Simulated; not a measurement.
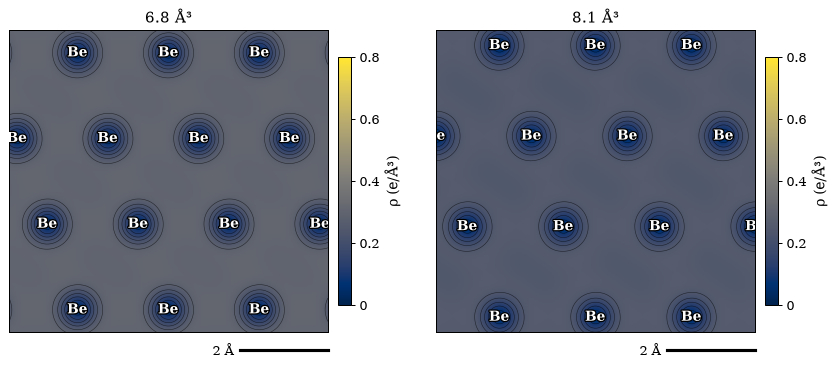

Be. The valence pseudo-density of cells scaled evenly to different volumes (given per atom above each panel), on the (001) plane of each (indices in the axes of the cell below), at one length scale and on one colour scale.

A generated structure, not necessarily the stable one.

Method: DFT, PBEsol, plane waves (420 eV) with PAW, scalar-relativistic.

Core electrons are frozen (PAW), and the valence fields are smoothed inside the atomic spheres.

The largest cell:

```
Be
1.0
    -1.26330    1.26330    1.26330
     1.26330   -1.26330    1.26330
     1.26330    1.26330   -1.26330
Be
1
Cartesian
  0.0000 0.0000 0.0000
```

| volume (Å³/atom) | Be–Be contact in the plane (Å) | ρ at its midpoint (e/Å³) | 
| --- | --- | --- |
| 6.82 | 2.070 | 0.311 | 
| 7.75 | 2.160 | ? | 
| 8.06 | 2.188 | 0.263 | 

What values belong in the row with question marks?

Over the known rows ln ρ falls by 1.42 per Å of Be–Be distance (the line through the two), which gives 0.274 e/Å³ at 2.160 Å; the calculation gives 0.273 e/Å³.

Run times: 3 timed runs behind this needed 0.82 to 1.6 s of wall time each, on 2 threads of Intel Xeon Platinum 8559C (Emerald Rapids). Launch command: `dft run input.yaml --threads 2 --pin off --max-ram 5120MiB --backend cpu --events-out ev --progress --plain --runs-dir out`. The hosts were shared with other jobs. The program was a development build.
